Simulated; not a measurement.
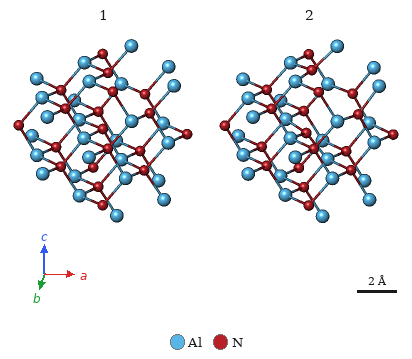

Two geometries of a defect cell of composition Al31N32 (cell charge −2), drawn at one scale. One is the start of a relaxation, the other its converged end. A ball-and-stick model of the atoms within 5.0 Å of the atom that moves most (axes of the cell of the calculation (origin shifted)), seen from a free direction.

Computed with an electronic-structure code, DFT, PBEsol, PAW, plane waves. Settings: plane-wave cutoff 420 eV; k-point mesh 1 × 1 × 1; mesh shifted by (0.25, 0.25, 0.25); collinear spin; atoms relaxed in a fixed cell; force threshold 0.03 eV/Å; at most 80 steps.

> Which of the two is the end point?

Structure 2 is the relaxed one. An N atom moves most: 0.25 Å along [−2 3 −3]. By element the largest moves are N 0.25 Å, Al 0.08 Å. The cell stays as it was. Some distances before and after: Al–N 1.952 → 1.824 Å, Al–N 1.905 → 1.800 Å, Al–N 1.912 → 1.822 Å, Al–N 1.881 → 1.800 Å. Among the angles between lasting bonds that change: Al–N–Al 105.7° → 114.8°, N–Al–N 104.3° → 113.4°, Al–N–Al 107.6° → 115.1°. Over 4 geometry steps the energy falls by 2.071 eV per cell of the calculation. The largest force component goes from 2.3 to 0.024 eV/Å.

Limits of the set-up: the cell is charged, on a uniform background, and energies carry no finite-size correction.

Cost: the PBEsol relaxation behind this (63 atoms in its input) took 3.6 s of wall time on one NVIDIA GB200 GPU, with 8 threads of Arm Neoverse V2. The command was `dft run in.yaml --threads 8 --pin off --max-ram 118750MiB --runs-dir r --events-out ev --progress --plain --backend cuda --devices 0, --max-vram 170GiB`. The host was shared, so the time is rough. The program was a development build.
